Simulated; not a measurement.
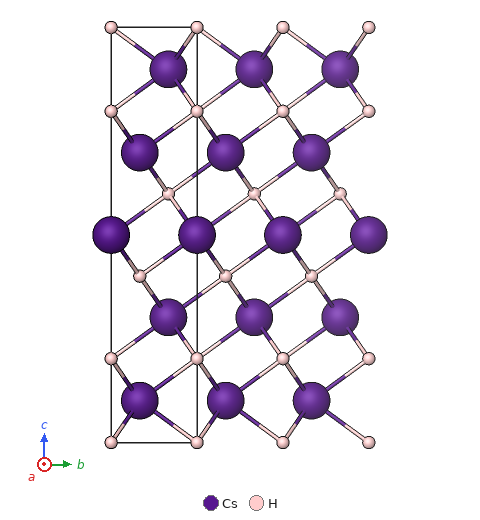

Projection along an edge of the hexagonal mesh, stacking direction c upwards. Every atom sits on one of the three columns of the mesh; call them A, B, C in the order in which they first turn up. The sequence starts with the first layer at or above the cell's origin.

CsH. Coordinates: the end point of a relaxation with DFT PBE, scalar-relativistic, plane waves, PAW; the starting structure was generated, so it need not be a known form of this composition.

List the layers of one repeat.

Answer. H(A) – Cs(B) – H(A) – Cs(C) – H(B) – Cs(A) – H(C) – Cs(B) – H(A) – Cs(C) (ten layers in 18.82 Å).

How are the H layers alone stacked?

Answer. H layers alone: AABCA, a sequence in which some neighbouring layers lie directly above each other.

Which positions between or in the H layers do the other atoms fill?

Answer. Cs: two trigonal-prismatic sites and three octahedral sites, counted in one hexagonal cell.

Timing: the PBE cell relaxation behind this (10 atoms in its input) needed 2.6 min (wall time) on one thread of Intel Xeon Platinum 8375C (Ice Lake), with a peak memory of 0.7 GiB. The host was shared, so the time is rough. The program was a development build.
